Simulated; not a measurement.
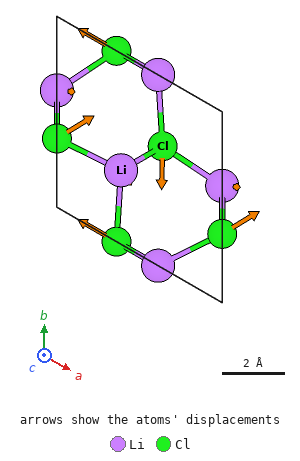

One vibrational mode of a crystal of LiCl (a generated structure) at the zone centre. The orange arrows are the displacements of the atoms (eigenvector over the root of the mass), of arbitrary overall length and sign. A ball-and-stick model of the cell of the calculation, seen along the c axis.

Level of theory: DFT PBE, scalar-relativistic, plane waves, PAW. Set-up: plane-wave cutoff 420 eV; k-point mesh 6 × 6 × 6; occupations fixed; no spin polarisation.

Frequencies are those without the non-analytic (LO–TO) term.

**What mode is this, and where does it lie in the spectrum?**

This is the E mode (doubly degenerate; one member of the set is drawn) at 21.2 meV, optical level 3 of 10, counted from below, infrared- and Raman-active by symmetry. It stretches the shortest Cl–Li bonds (2.40 Å); the kinetic energy is shared as Cl 99 %, Li 1 %. Its infrared intensity is 0.025 (D/Å)²/amu for the set.

Run time: the PBE phonon run behind this took 6.3 min of wall time on one thread of Arm Neoverse V2, with a peak memory of 1.4 GiB. The host was shared, so the time is rough. The program was a development build.
